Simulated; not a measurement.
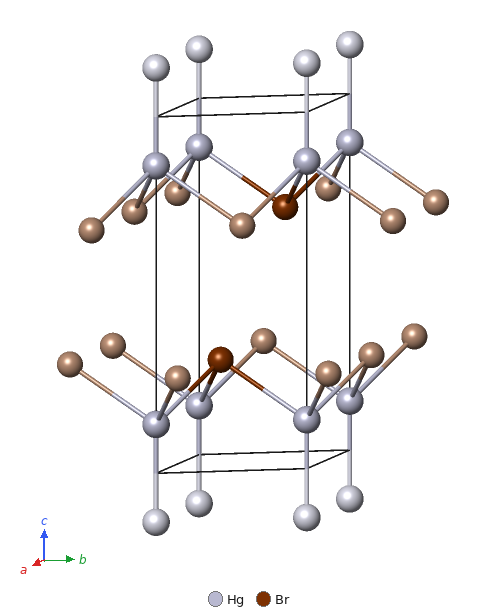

We look at a ball-and-stick model of the crystal slightly off an axis. The frame is the conventional unit cell; atoms at its boundary are shown with their periodic copies. Bonded atoms from the next cells complete the picture, in fainter colours. Cell: a = 4.18 Å, b = 4.18 Å, c = 9.68 Å, α = 90.00°, β = 90.00°, γ = 120.00°.

It goes back to a structure type filled with these elements by a generator (whether the compound takes this form wasn't checked). Earlier steps of the study may have refined or changed the cell and positions. The program was used for an electronic-structure calculation on it.

Q: What structure is drawn here?

A: This is HgBr. Space group P-3m1 (No. 164), lattice primitive hexagonal. Atoms per cell: 4 (2 Hg, 2 Br). Hg is coordinated by three Br and one Hg (about 2.9 Å to Br, 2.7 Å to Hg). Br bonds to three Hg in a trigonal pyramidal arrangement at about 2.9 Å. The contacts within bonding distance build HgBr layers parallel to (001).

Electronic-structure method: unnamed code, DFT PBE, scalar-relativistic, plane waves, PAW. Parameters: plane-wave cutoff 420 eV, a 6×6×4 mesh of k-points, Gaussian smearing of 0.02 eV, no spin polarisation.

Q: How large a gap does the method give, if there is one?

A: A semiconductor at this level, with a gap of 1.21 eV, indirect.

Q: What are the atomic charges by Bader's partition?

A: Hg +0.37 e; Br -0.37 e.

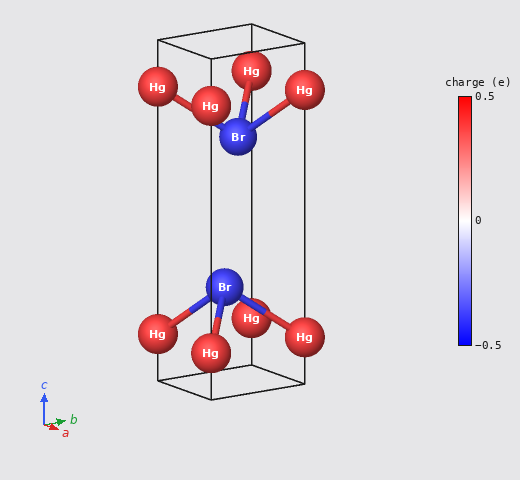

The atoms coloured by those charges. The run's cell of 4 atoms is drawn.

Q: Is this an equilibrium geometry for the method given?

A: Yes. All forces vanish to within 0.01 eV/Å. The pressure is 0.0 GPa, close to zero.

Cost: the PBE single point behind this (4 atoms in its input) needed 34 s of wall time on one thread of Intel Xeon 6975P-C (Granite Rapids), with a peak memory of 0.62 GiB. Launch command: `dft run input.yaml --threads 1 --pin off --max-ram 3072MiB --backend cpu --events-out ev --progress --plain --runs-dir out`. The host was shared, so the time is rough. The program was a development build.
